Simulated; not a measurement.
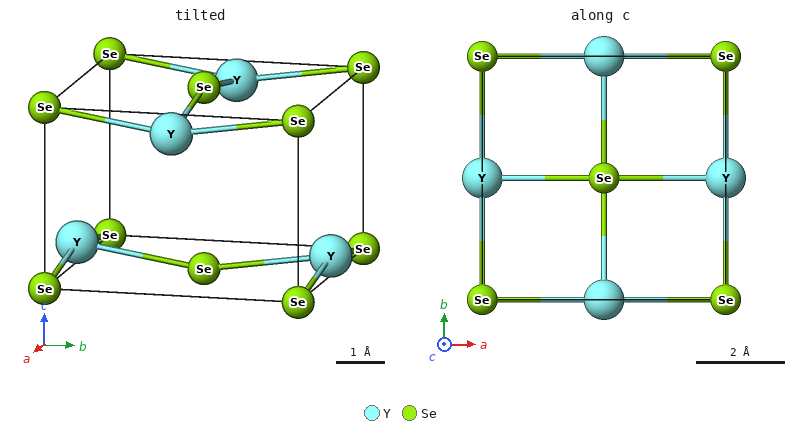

Ball-and-stick drawing of the structure, looking slightly off an axis and along the c axis. Atoms at the boundary of the conventional unit cell (the box) are drawn once for each face, edge or corner they touch. Cell: a = 5.56 Å, b = 5.56 Å, c = 3.94 Å, α = 90.00°, β = 90.00°, γ = 90.00°.

The structure was taken from a structure type filled with these elements by a generator (whether the compound takes this form wasn't checked). Earlier steps of the study, as a rule a relaxation of our own, may have changed the cell and positions, so they can lie some per cent off the listed ones. It went into a calculation with the program.

> Describe the crystal.

Chemical formula YSe. It belongs to space group P4/nmm (No. 129) and has a primitive tetragonal lattice. The cell has 4 atoms, namely 2 Y, 2 Se. Y sits among four Se in a distorted square planar arrangement at about 2.8 Å. Each Se atom is coordinated by four Y in a distorted square planar arrangement at about 2.8 Å. The contacts within bonding distance build YSe layers parallel to (001).

Electronic-structure method: DFT PBE, scalar-relativistic, plane waves, PAW. Parameters: an energy cutoff of 420 eV, k-grid 8×8×6, Gaussian smearing of 0.05 eV, no spin polarisation.

> Classify it as metallic or gapped, with the value.

No gap: in this calculation bands cross the Fermi level.

> What charge does Bader's analysis assign to each element?

Y +1.38 e; Se -1.38 e.

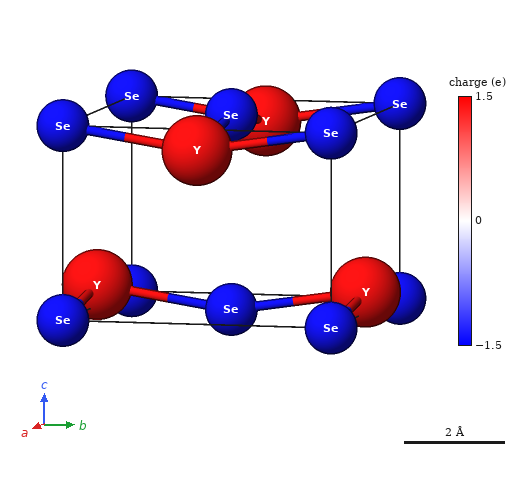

The atoms coloured by those charges. The run's cell of 4 atoms is drawn.

> Do the forces and the stress vanish for this geometry?

Yes. All forces vanish to within 0.01 eV/Å. The pressure is 0.0 GPa, close to zero.

Timing: the PBE single point behind this (4 atoms in its input) took 42 s of wall time on 2 threads of Arm Neoverse V2, with a peak memory of 0.69 GiB. The command was `dft run input.yaml --threads 2 --pin off --max-ram 2662MiB --backend cpu --events-out ev --progress --plain --runs-dir out`. The host was shared, so the time is rough. The program was a development build.
